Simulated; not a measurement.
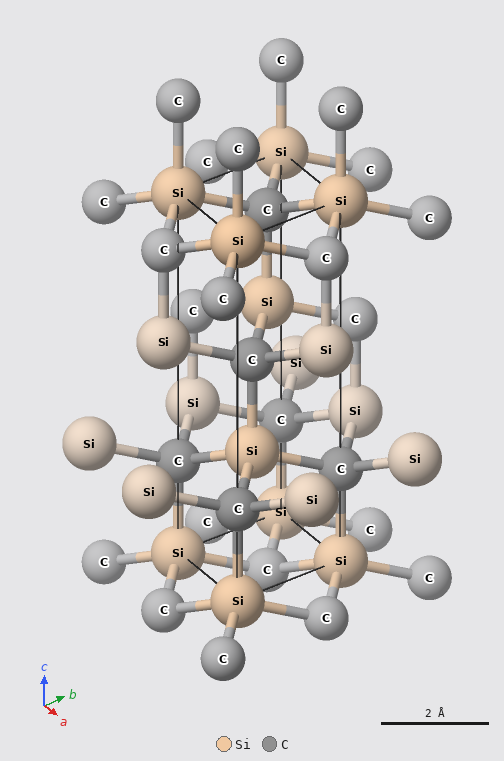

Ball-and-stick representation of a periodic structure, projected slightly off an axis. The conventional unit cell is drawn as a box. Atoms outside the box are added where they are bonded to one inside, in fainter colours.

SiC, space group R3m (No. 160), a = 3.080 Å, b = 3.080 Å, c = 7.095 Å, α = 90.00°, β = 90.00°, γ = 120.00°. Origin of the cell: a structure type filled with these elements by a generator (whether the compound takes this form wasn't checked). The cell was then strained or its atoms displaced on purpose. A calculation with the program used it as input.

This one geometry was computed with an electronic-structure code (DFT, plane waves, PAW) at three levels of theory: r2SCAN, PBE and HSE06. It was relaxed with r2SCAN and then strained.

Question: Which level gives the highest pressure at this volume, and what does that say about its equilibrium volume?

Answer: Highest: PBE (19.5 GPa), which points to the largest equilibrium volume. Lowest, with the smallest volume: HSE06 (14.9 GPa). Levels within 0.5 GPa of each other can't be told apart.

Question: How does the band gap change with the level of theory?

Answer: PBE: a gap of 0.76 eV, indirect; r2SCAN: a gap of 1.10 eV, indirect; HSE06: a gap of 1.64 eV, indirect.

Question: Collect the results in a table.

Answer:
| level | cutoff (eV) | k-mesh of the run's cell | gap (eV) | pressure (GPa) |
| --- | --- | --- | --- | --- |
| r2SCAN | 500 | 10×10×10 | 1.10 | 16.1 |
| PBE | 420 | 10×10×10 | 0.76 | 19.5 |
| HSE06 | 420 | 8×8×8 | 1.64 | 14.9 |

Gaps are taken on the k-mesh, the band path or extra points of each run.

Wall time of the runs with 2 atoms in the input: PBE single point, 0.73 s; r2SCAN single point, 1.4 s; HSE06 single point, 13 s. They ran on 4 threads of Intel Xeon 6975P-C (Granite Rapids). Launch command: `dft run input.yaml --threads 4 --pin off --max-ram 3686MiB --backend cpu --events-out ev --progress --plain --runs-dir out`. Each time covers all that its run computed. The hosts were shared, and the program was a development build.
